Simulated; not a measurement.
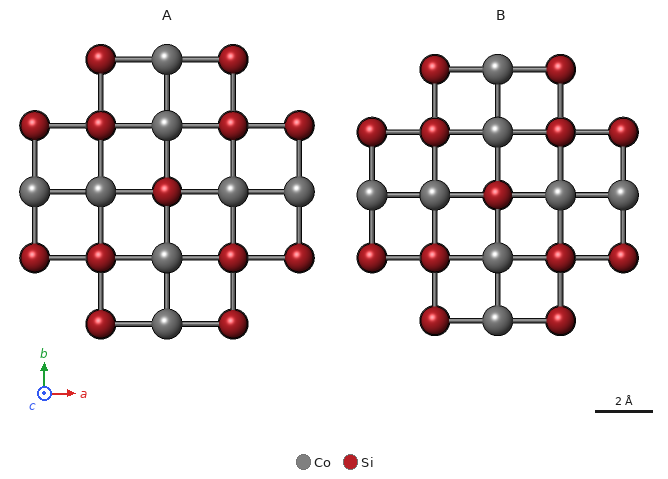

Two geometries of a crystal of CoSi (built on the rock salt_225 type) (coarse preliminary run), drawn at one scale. One is the start of a relaxation, the other its converged end. Style: ball-and-stick. Shown: the conventional cell (4 times the calculation's cell), along the c axis. Lengths and directions refer to the drawn axes.

All numbers below come from an electronic-structure code, DFT PBE, scalar-relativistic, plane waves, PAW. Settings: plane-wave cutoff 420 eV; k-point mesh 6 × 6 × 6; occupations gaussian; smearing width 0.1 eV; no spin polarisation; cell and atoms relaxed; force threshold 0.04 eV/Å; at most 70 steps.

> Which of the two is the end point?

Structure A is the relaxed one. Case: rock salt type (Fm-3m, No. 225). Over 4 accepted moves (6 points after the start) the energy falls by 172 meV per atom. All forces vanish by symmetry, so only the cell relaxes. Pressure: 34.86 GPa at the start and 0.05 GPa at the end. The SCF was repeated twice at an unchanged geometry on a basis and grid sized afresh for the cell, which shifted the energy by 3.7 meV per atom at most. No atom moves by more than 0.005 Å relative to the cell. The volume changes by +16.6 %, with a = b = c 4.428 → 4.661 Å (+5.3 %). Among the contacts that change: Co–Si 2.214 → 2.330 Å. The space group stays Fm-3m (No. 225).

Time and hardware: the PBE cell relaxation behind this (2 atoms in its input) needed 23 s (wall time) on one thread of Intel Xeon at 2.5 GHz (Skylake/Cascade Lake), with a peak memory of 0.31 GiB. The command was `dft run input.yaml --threads 1 --pin off --max-ram 2560MiB --backend cpu --events-out ev --progress --plain --runs-dir out`. The host was shared, so the time is rough. The program was a development build.
